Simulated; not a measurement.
Input file:

```
crystal:
  lattice:
    - [0.0, 2.0237565712, 2.1553921414]
    - [2.0237565712, 0.0, 2.1553921414]
    - [2.0237565712, 2.0237565712, 0.0]
  atoms:
    - { symbol: Mg, position: [0.0, 0.0, 0.0] }
    - { symbol: O, position: [0.5, 0.5, 0.5] }
kpoints:
  mp_grid: { grid: [10, 10, 10] }
  band_path:
    path:
      - [0.0, 0.0, 0.0]
      - [0.5, 0.0, 0.5]
      - [0.625, 0.25, 0.625]
      - [0.375, 0.375, 0.75]
      - [0.5, 0.5, 0.5]
      - [0.5, 0.25, 0.75]
    npoints: 1
hamiltonian:
  xc: r2scan
scf:
  occupations: { method: fixed }
  n_extra_bands: 4
output:
  forces: true
  stress: true
  eigenvalues: true
  write_density: true
  write_potential: true
  elf: true
  volumetric_format: npy
```

Launched as:

```sh
dft run input.yaml --threads 4 --pin off --max-ram 3686MiB --backend cpu --events-out ev --progress --plain --runs-dir out
```

Below, planes, directions and counts refer to the conventional cell (a = 2.86 Å, b = 2.86 Å, c = 4.31 Å, α = 90.00°, β = 90.00°, γ = 90.00°).

Space group I4/mmm; started from the rocksalt prototype, which need not be the ambient phase; changed on purpose from its base cell (epitaxial xy strain -3.7%); computed pressure about 11 GPa in this cell.

These are results of an electronic-structure code, DFT, r2SCAN, plane waves, PAW, not measurements.

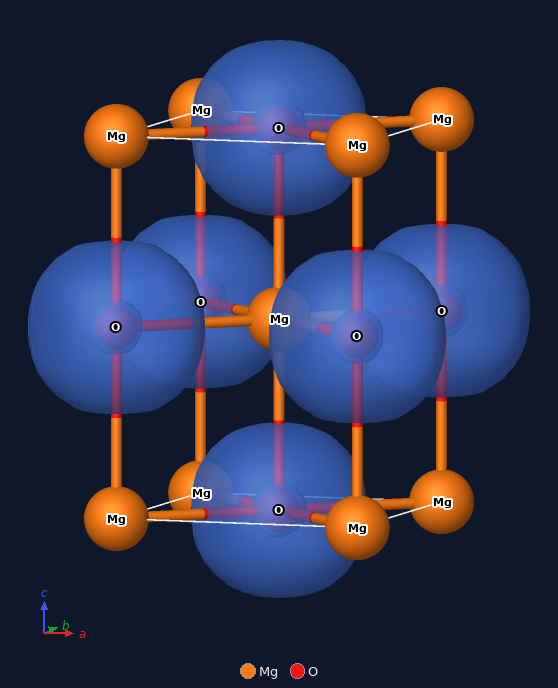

MgO. Isosurface of the ELF at 0.6 (blue), seen slightly off an axis. Core shells and regions of very low density are left out. Sticks mark near contacts.

In a PAW calculation such maps are meaningful between the atoms, not at the nuclei.

### Where are the electrons localised?

The surface consists of two regions wrapped around O (the valence shell of each), counted in one cell of 4 atoms. Regions shared between cells count once.

Values along some short contacts:
Mg–O (2.02 Å): the ELF peaks at about 0.85 in the valence shell of O, 0.6 Å from its nucleus, and is about 0.35 at the midpoint: an ionic contact with no shared pair. Mg–O (2.16 Å): the ELF peaks at about 0.85 in the valence shell of O, 0.6 Å from its nucleus, and is about 0.35 at the midpoint: a largely ionic contact.

### Does the calculation make it a metal, or give it a gap?

It is gapped, with a Kohn–Sham gap of 6.1 eV on the k-point mesh, an upper bound to the gap of this method.

Time and hardware: the r2SCAN single point behind this (2 atoms in its input) needed 11 s of wall time on 4 threads (processor not recorded). The program was a development build.
